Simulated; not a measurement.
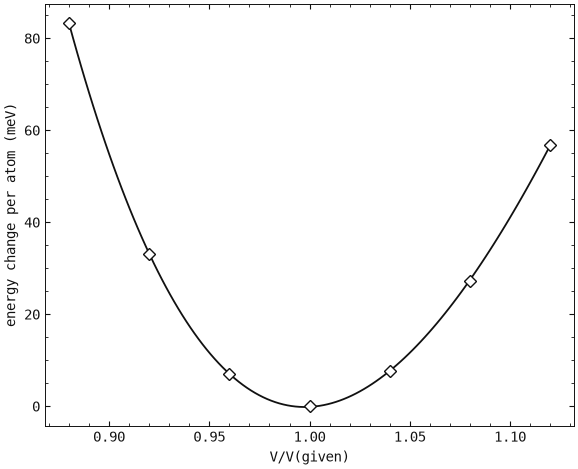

The figure shows the energy change per atom against V/V(given) for As, space group Im-3m (No. 229).

Starting cell:
```yaml
crystal:
  lattice:
    - [-1.68212, 1.68212, 1.68212]
    - [1.68212, -1.68212, 1.68212]
    - [1.68212, 1.68212, -1.68212]
  atoms:
    - { symbol: As, position: [0.00000, 0.00000, 0.00000] }
```

How it was computed, with an electronic-structure code: plane-wave DFT, scalar-relativistic PAW made under PBE with cores redone for the functional, no dispersion; the given relaxed cell is scaled uniformly, energy at zero smearing counts from the unscaled cell, pressure at the given Fermi-Dirac smearing is positive in compression. Level: PBE, no spin polarisation.

- wave cutoff: 420 eV
- smearing width: 0.1 eV
- k mesh: 15×15×15

V(given) is 19.04 Å³/atom.

This calculation gives: equilibrium volume 18.99 Å³/atom and bulk modulus 79.6 GPa.

Now the level changes from PBE to r2SCAN, each curve being scaled from that level's own relaxed cell. The second calculation uses wave cutoff 500 eV. What happens?

The equilibrium volume falls from 18.99 to 18.73 Å³/atom (−1.4 %) and the bulk modulus rises from 79.6 to 85.7 GPa (+7.7 %).

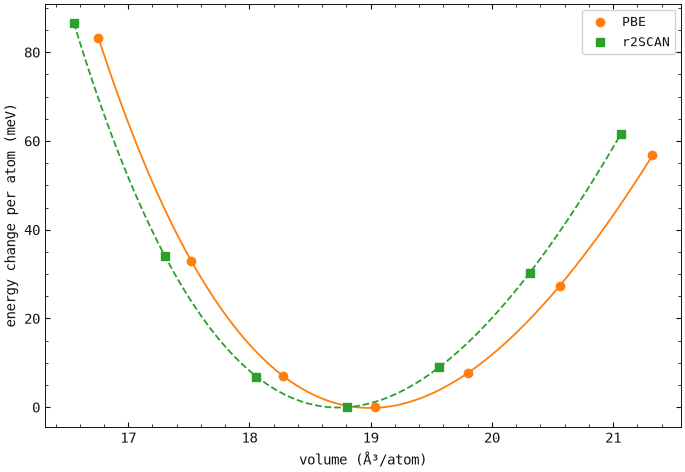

The two results together.

V0 and the bulk modulus come from third-order Birch–Murnaghan fits.

Wall times: PBE equation of state (7 runs), 2.4 to 3.9 s each; r2SCAN equation of state (7 runs), 3.9 to 8.2 s each. They ran on one thread of Intel Xeon Platinum 8259CL (Skylake/Cascade Lake). Launch command: `dft run input.yaml --threads 1 --pin off --max-ram 3584MiB --backend cpu --events-out ev --progress --plain --runs-dir out`. This isn't a like-for-like benchmark. The hosts were shared, so the times are rough. The program was a development build.
